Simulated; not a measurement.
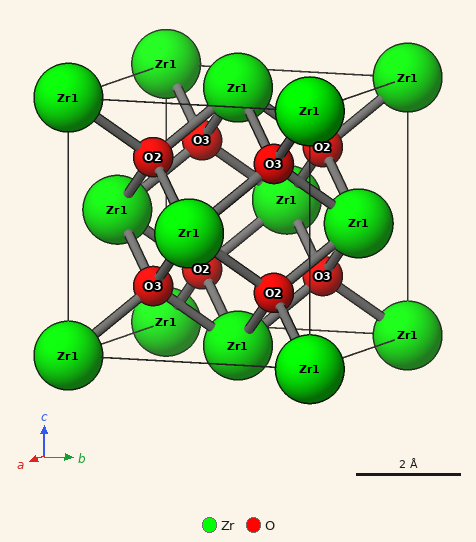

Figure 1. The input geometry of run 1 (ball-and-stick view of the cell 4 times as large as that of the calculation, set on its symmetry axes, seen slightly off an axis; atoms are numbered from 1 in the order of the input).

**What a change does: single-point calculation on ZrO₂**

System: ZrO₂ (Fm-3m, 3 atoms in the cell).
Method of run 1: DFT, PBE, plane waves, PAW, no spin polarisation.

The structure was built on a prototype by a generator. The geometry comes from this level: PBE. Text and figures count atoms from 1; the logs count them from 0 in places.

### The input, run 1
```yaml
crystal:
  lattice:
    - [0.0, 2.5056791456, 2.5056791456]
    - [2.5056791456, 0.0, 2.5056791456]
    - [2.5056791456, 2.5056791456, 0.0]
  atoms:
    - { symbol: Zr, position: [0.0, 0.0, 0.0] }
    - { symbol: O, position: [0.25, 0.25, 0.25] }
    - { symbol: O, position: [0.75, 0.75, 0.75] }
kpoints:
  mp_grid: { grid: [8, 8, 8] }
hamiltonian:
  xc: pbe
scf:
  occupations: { method: fixed }
  n_extra_bands: 4
output:
  forces: true
  stress: true
  eigenvalues: true
```

Launched with:
```bash
dft run input.yaml --threads 2 --pin off --max-ram 3686MiB --backend cpu --events-out ev --progress --plain --runs-dir out
```

Hardware: 2 threads of Arm Neoverse V1, 24 GiB of memory available, shared host.

### Output, shortened to warnings, some set-up lines, iterations and results (run 1)
```
Basis set: ecut = 420 eV, 609 PW (Γ), exchange–correlation on 48×48×48 points (8 copies of the dense FFT grid, shifted against one another)
Symmetry: 48 space group operations
k-points: 29 of 512
Initial density: superposition of atomic densities (neutral atoms: chi_scale 0, normalization atom), corrected by the library's trained network
[...]
SCF iter   1: F=—  HF=-5323.721574 eV  |F-HF|=—  |Δ(HF+E_count)|=         —  Δρ=2.24e-3  dr2=9.10e-4  ethr=1.77e-3  ⟨swp⟩=4.0  Hψ=2041  notcnv=0  defer=58
SCF iter   2: F=—  HF=-5323.721162 eV  |F-HF|=—  |Δ(HF+E_count)|=   4.12e-4  Δρ=1.38e-3  dr2=3.94e-4  ethr=3.79e-6  ⟨swp⟩=2.0  Hψ=1102  notcnv=0  defer=58
SCF iter   3: F=—  HF=-5323.721120 eV  |F-HF|=—  |Δ(HF+E_count)|=   4.21e-5  Δρ=6.31e-4  dr2=2.07e-5  ethr=1.64e-6  ⟨swp⟩=2.0  Hψ=699  notcnv=0  defer=58
SCF iter   4: F=—  HF=-5323.721111 eV  |F-HF|=—  |Δ(HF+E_count)|=   9.11e-6  Δρ=1.57e-4  dr2=1.46e-6  ethr=8.61e-8  ⟨swp⟩=2.0  Hψ=798  notcnv=0  defer=25
SCF iter   5: F=-5323.721117 eV  HF=-5323.721117 eV  |F-HF|=4.45e-8  |Δ(HF+E_count)|=   6.00e-6  Δρ=1.61e-5  dr2=2.09e-8  ethr=6.06e-9  ⟨swp⟩=2.0  Hψ=812  notcnv=0  defer=42
SCF iter   6: F=-5323.721117 eV  HF=-5323.721117 eV  |F-HF|=2.09e-11  |Δ(HF+E_count)|=   5.31e-8  Δρ=2.27e-6  dr2=6.87e-10  ethr=8.69e-11  ⟨swp⟩=4.6  Hψ=2264  notcnv=0
SCF 1 converged in 6 iterations: F = -5323.721117 eV  dr2 = 6.87e-10
SCF converged after 6 iterations
Free energy (F): -5323.721117 eV
Harris-Foulkes:  -5323.721117 eV  (|F-HF|=2.09e-11)
Internal energy: -5323.721117 eV  (E = F + TS)
E sigma→0 (E₀):  -5323.721117 eV
Fermi energy:    12.928543 eV
--- Per-component energies (eV) ---
  E_band       = -42.470181
  E_kinetic    = 692.512487
  E_local      = -1104.059383  (includes V_loc(G=0)·N_el)
  E_nonlocal   = 171.323999
  E_hartree    = 366.416993
  E_xc         = -313.279021
  E_vxc        = -384.636837  (∫ρ·V_xc dr)
  E_paw        = -3269.291341  (= ΣΔE_a)
  E_vpaw       = -150.448640  (= ΣTr[D̂ρ^β])
  E_aug_tail   = 0.004981  (compensation charges beyond the density's cutoff)
  E_ewald      = -1867.349831
  E_smearing   = -0.000000  (= −TS)
  E_closure    = 0.000000  (closes the sum)
  Σ components = -5323.721117   (vs F -5323.721117, Δ=0.00e0)
--- Forces (eV/Å), atoms counted from 1 ---
  atom   1  Zr    -0.00000000     0.00000000     0.00000000
  atom   2  O     -0.00000000    -0.00000000     0.00000000
  atom   3  O     -0.00000000    -0.00000000    -0.00000000
  max |Σ_I F_I| component: 1.16e-17 eV/Å
--- Stress (GPa, compression-positive) ---
       16.673677       0.000000      -0.000000
        0.000000      16.673677      -0.000000
       -0.000000       0.000000      16.673677
  P = ⅓ Tr σ = 16.6737 GPa (166.737 kbar)
```

For run 2 the input was changed thus:
```diff
-    - [0.0, 2.5056791456, 2.5056791456]
-    - [2.5056791456, 0.0, 2.5056791456]
-    - [2.5056791456, 2.5056791456, 0.0]
+    - [0.0, 2.5578957514, 2.5578957514]
+    - [2.5578957514, 0.0, 2.5578957514]
+    - [2.5578957514, 2.5578957514, 0.0]
```

How does run 2 compare with run 1?

With the same functional and potentials, run 2 lies 33.1 meV per atom lower. The gap on the mesh goes from 3.49 to 3.32 eV. The pressure goes from 16.67 to 0.01 GPa. The volume per atom goes from 10.49 to 11.16 Å³. The cell is scaled evenly with the atoms at fixed fractional positions, so −ΔP/Δ ln V estimates the bulk modulus midway between the two volumes: about 270 GPa. The number of SCF iterations is the same. The plane waves at Γ go from 609 to 645.

### Output, shortened to warnings, some set-up lines, iterations and results (run 2)
```
Basis set: ecut = 420 eV, 645 PW (Γ), exchange–correlation on 50×50×50 points (8 copies of the dense FFT grid, shifted against one another)
Symmetry: 48 space group operations
k-points: 29 of 512
Initial density: superposition of atomic densities (neutral atoms: chi_scale 0, normalization atom), corrected by the library's trained network
[...]
SCF iter   1: F=—  HF=-5323.820961 eV  |F-HF|=—  |Δ(HF+E_count)|=         —  Δρ=2.16e-3  dr2=1.08e-3  ethr=1.77e-3  ⟨swp⟩=4.0  Hψ=2034  notcnv=0  defer=58
SCF iter   2: F=—  HF=-5323.820326 eV  |F-HF|=—  |Δ(HF+E_count)|=   6.35e-4  Δρ=1.47e-3  dr2=5.78e-4  ethr=4.48e-6  ⟨swp⟩=2.0  Hψ=1098  notcnv=0  defer=58
SCF iter   3: F=—  HF=-5323.820211 eV  |F-HF|=—  |Δ(HF+E_count)|=   1.16e-4  Δρ=5.63e-4  dr2=1.92e-5  ethr=2.41e-6  ⟨swp⟩=2.0  Hψ=696  notcnv=0  defer=58
SCF iter   4: F=—  HF=-5323.820361 eV  |F-HF|=—  |Δ(HF+E_count)|=   1.51e-4  Δρ=1.52e-4  dr2=1.46e-6  ethr=7.99e-8  ⟨swp⟩=2.0  Hψ=715  notcnv=0  defer=20
SCF iter   5: F=-5323.820368 eV  HF=-5323.820368 eV  |F-HF|=4.72e-8  |Δ(HF+E_count)|=   6.39e-6  Δρ=1.36e-5  dr2=1.61e-8  ethr=6.08e-9  ⟨swp⟩=2.0  Hψ=812  notcnv=0  defer=27
SCF iter   6: F=-5323.820368 eV  HF=-5323.820368 eV  |F-HF|=1.38e-9  |Δ(HF+E_count)|=   5.71e-8  Δρ=2.87e-6  dr2=2.04e-9  ethr=6.69e-11  ⟨swp⟩=4.5  Hψ=2192  notcnv=0
SCF 1 converged in 6 iterations: F = -5323.820368 eV  dr2 = 2.04e-9
SCF converged after 6 iterations
Free energy (F): -5323.820368 eV
Harris-Foulkes:  -5323.820368 eV  (|F-HF|=1.38e-9)
Internal energy: -5323.820368 eV  (E = F + TS)
E sigma→0 (E₀):  -5323.820368 eV
Fermi energy:    11.907123 eV
--- Per-component energies (eV) ---
  E_band       = -66.644254
  E_kinetic    = 686.592993
  E_local      = -1151.656959  (includes V_loc(G=0)·N_el)
  E_nonlocal   = 171.103356
  E_hartree    = 379.847472
  E_xc         = -311.769558
  E_vxc        = -382.580342  (∫ρ·V_xc dr)
  E_paw        = -3268.712702  (= ΣΔE_a)
  E_vpaw       = -149.802517  (= ΣTr[D̂ρ^β])
  E_aug_tail   = 0.004986  (compensation charges beyond the density's cutoff)
  E_ewald      = -1829.229955
  E_smearing   = -0.000000  (= −TS)
  E_closure    = 0.000000  (closes the sum)
  Σ components = -5323.820368   (vs F -5323.820368, Δ=0.00e0)
--- Forces (eV/Å), atoms counted from 1 ---
  atom   1  Zr    -0.00000000    -0.00000000     0.00000000
  atom   2  O     -0.00000000     0.00000000     0.00000000
  atom   3  O     -0.00000000     0.00000000     0.00000000
  max |Σ_I F_I| component: 9.25e-18 eV/Å
--- Stress (GPa, compression-positive) ---
        0.008529      -0.000000      -0.000000
        0.000000       0.008529       0.000000
       -0.000000      -0.000000       0.008529
  P = ⅓ Tr σ = 0.0085 GPa (0.085 kbar)
```

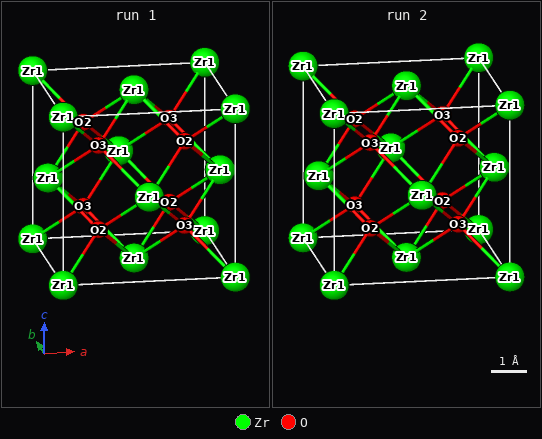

Figure 2. The two input geometries at one scale (ball-and-stick view of the cell 4 times as large as that of the calculation, set on its symmetry axes, seen slightly off an axis). The atoms keep their places relative to the cell (all moves are under 0.005 Å). Cell: a = b = c 5.011 → 5.116 Å (+2.1 %). Volume +6.4 %. Among the contacts that change: Zr1–O2 2.170 → 2.215 Å.

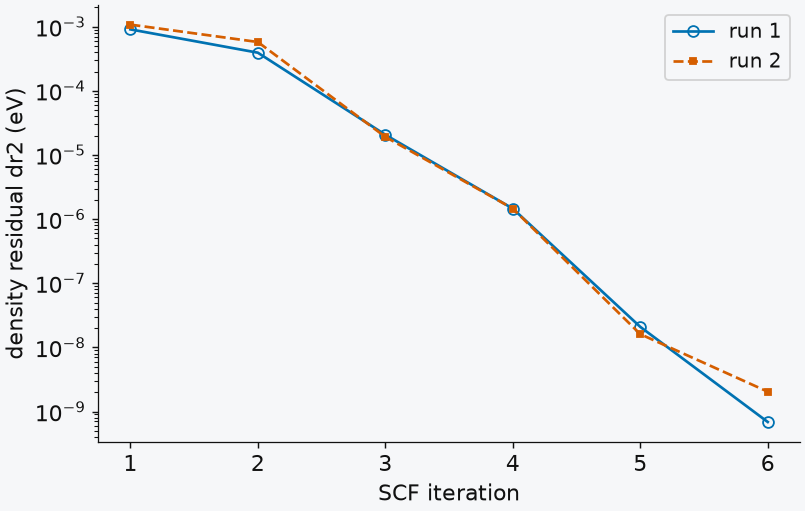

Figure 3. Convergence of the two runs: density residual dr2 against the SCF iteration. Run 1 takes 6 iterations in all, and run 2 takes 6.

### The two runs side by side

| quantity | run 1 | run 2 |
| --- | --- | --- |
| outcome | converged | converged |
| free energy per atom (eV) | −1774.5737 | −1774.6068 |
| gap on the mesh (eV) | 3.49 | 3.32 |
| pressure (GPa) | 16.67 | 0.01 |
| volume per atom (Å³) | 10.49 | 11.16 |
| largest force (eV/Å) | 0.000 | 0.000 |
| SCF iterations | 6 | 6 |
| irreducible k-points | 29 | 29 |
| plane waves at Γ | 609 | 645 |
| wall time (shared host) | 0.62 s | 0.65 s |

For run 1: The cell is under a pressure of 16.7 GPa at this level, so it is not at its volume of zero pressure.
